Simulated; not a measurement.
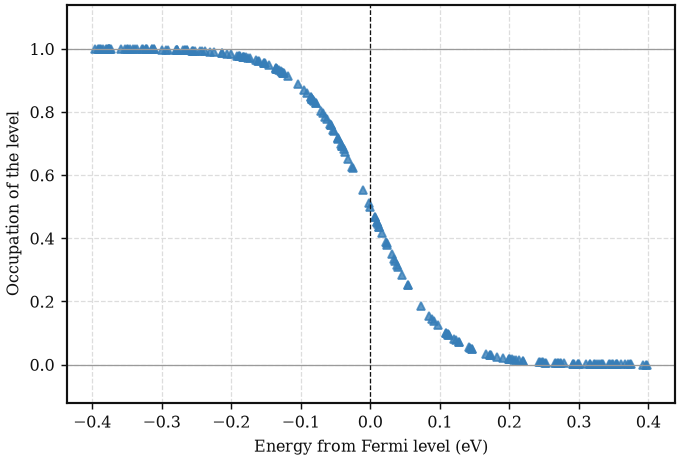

Occupations of the one-electron levels of the k mesh against their energy, from a run on W, space group P6_3/mmc (No. 194), 2 atoms in the cell, with the program.

Q: Name the smearing function and its width.

A: Fermi-Dirac smearing with a width of 0.05 eV. The occupations stay between 0 and 1 and have long exponential tails; the slope at the Fermi level is 1/(4 × width).

Cost: the run behind this (2 atoms in its input) took 75 s (wall time) on one thread of Arm Neoverse V1. The host was shared, and the program was a development build.
